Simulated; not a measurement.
System: LaSi₂, space group I4_1/amd (No. 141) (cell built by us, not taken from a database).

Structure:
```cif
data_structure
_symmetry_space_group_name_H-M 'P 1'
_symmetry_Int_Tables_number 1
_cell_length_a 7.5298
_cell_length_b 7.5298
_cell_length_c 7.5298
_cell_angle_alpha 146.281
_cell_angle_beta 146.281
_cell_angle_gamma 48.429
_cell_volume 131.00
loop_
_atom_site_label
_atom_site_type_symbol
_atom_site_fract_x
_atom_site_fract_y
_atom_site_fract_z
_atom_site_occupancy
La1 La 0.00000 0.00000 0.00000 1
La2 La 0.75000 0.25000 0.50000 1
Si1 Si 0.41493 0.41493 0.00000 1
Si2 Si 0.16493 0.66493 0.50000 1
Si3 Si 0.33507 0.83507 0.50000 1
Si4 Si 0.58507 0.58507 0.00000 1
```

One of the inputs:
```
crystal:
  lattice:
    - [-2.1982746285, 2.1982746285, 6.9127519702]
    - [2.1982746285, -2.1982746285, 6.9127519702]
    - [2.1982746285, 2.1982746285, -6.9127519702]
  atoms:
    - { symbol: La, position: [0.0, 0.0, 0.0] }
    - { symbol: La, position: [0.75, 0.25, 0.5] }
    - { symbol: Si, position: [0.4149257673, 0.4149257673, 0.0] }
    - { symbol: Si, position: [0.1649257673, 0.6649257673, 0.5] }
    - { symbol: Si, position: [0.3350742327, 0.8350742327, 0.5] }
    - { symbol: Si, position: [0.5850742327, 0.5850742327, 0.0] }
basis:
  ecutwfc: 500
  ecutrho_ratio: 4
kpoints:
  mp_grid: { grid: [10, 10, 10] }
hamiltonian:
  xc: r2scan
scf:
  occupations: { method: gaussian, width: 0.05 }
output:
  forces: true
  stress: true
  eigenvalues: true
relax:
  f_tol: 0.01
  max_steps: 40
  cell: { stress_tol: 0.1, fix: [volume] }
```

Run as:
```bash
dft run input.yaml --threads 4 --pin off --max-ram 8192MiB --backend cpu --events-out ev --progress --plain --runs-dir out
```

Method: plane-wave density functional theory, PAW datasets, Gaussian smearing 0.05 eV: equation of state, the given cell scaled in volume with shape and atoms relaxed at each volume (as far as symmetry leaves them free); third-order Birch-Murnaghan fit. Level: r2SCAN, no spin polarisation.

- PAW set: soft_2
- wave cutoff: 500 eV
- k mesh: 10×10×10
- symmetry use: detected

V(given) is 21.83 Å³/atom.

What does the calculation give for the energy above the given cell and pressure against V/V(given)? The V/V(given) takes the values 0.96, 0.98, 1.00, 1.02, 1.04, 1.07.

A third-order Birch–Murnaghan fit gives V0 = 21.84 Å³/atom, B0 = 78.9 GPa and B′ = 4.2. The energy above the given cell is 9.44 meV/atom at V/V(given) 0.96 and 23.10 meV/atom at 1.07; the lowest computed point is at V/V(given) 1.00 (0.00 meV/atom), and no other minimum shows among the points. The pressure falls from 3.585 GPa at V/V(given) 0.96 to −4.573 GPa at 1.07, and changes sign near 1.00. The solid is metallic at every point.

```tsv
V/V(given)	energy above the given cell (meV/atom)	pressure (GPa)
0.96	9.44	3.585
0.98	2.30	1.701
1.00	0.00	0.000
1.02	1.95	-1.456
1.04	7.83	-2.824
1.07	23.10	-4.573
```

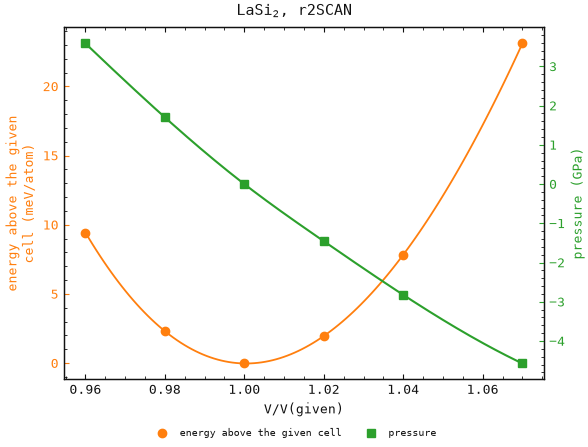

Wall time of the runs with 6 atoms in the input, where recorded: r2SCAN fixed-volume relaxation (5 runs), 65 to 81 s each; r2SCAN single point, 97 s. They ran on 4 threads of AMD EPYC 7R43 (Zen 3). Each time covers all that its run computed. The hosts were shared, so the times are rough. The program was a development build.
